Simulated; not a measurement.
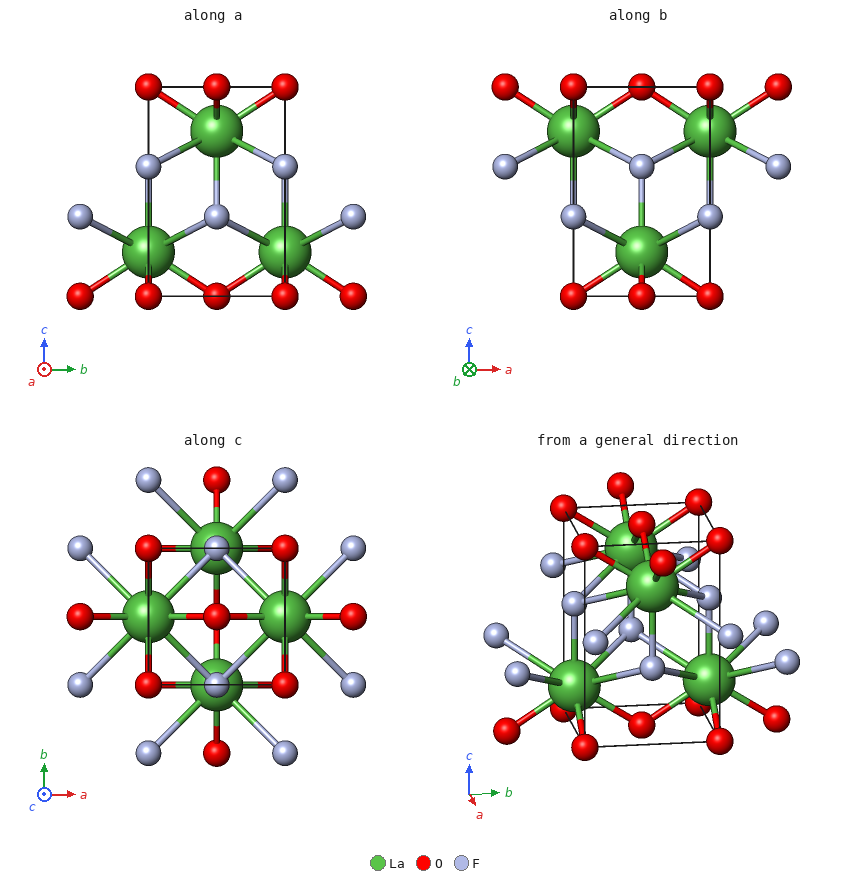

An orthographic ball-and-stick view of the structure, along the a axis, along the b axis, along the c axis and from a general direction. The lines enclose the conventional unit cell; boundary atoms appear with their images. Some atoms of the next cells are drawn as well.

Lattice: a = 3.91 Å, b = 3.91 Å, c = 5.99 Å, α = 90.00°, β = 90.00°, γ = 90.00°.

Connected in the drawing: F–La up to 3.08 Å, La–O up to 2.94 Å (cut-off distances).

The composition is LaOF.

**Space group?**

P4/nmm (No. 129), with La on 2c, O on 2a and F on 2c.

**To which structure type does it belong?**

PbFCl type.

**What are the neighbours of La?**

Each La has five F and four O (about 2.4 to 2.9 Å to F, 2.3 Å to O).

**How far does the bonding extend?**

The bonds build a three-dimensional framework.

It goes back to a structure type known for this compound. It was relaxed at fixed volume with DFT r2SCAN, scalar-relativistic, plane waves, PAW.

Run time: the r2SCAN fixed-volume relaxation behind this (6 atoms in its input) needed 32 s (wall time) on 4 threads of Arm Neoverse V1, with a peak memory of 0.64 GiB. The host was shared, and the program was a development build.
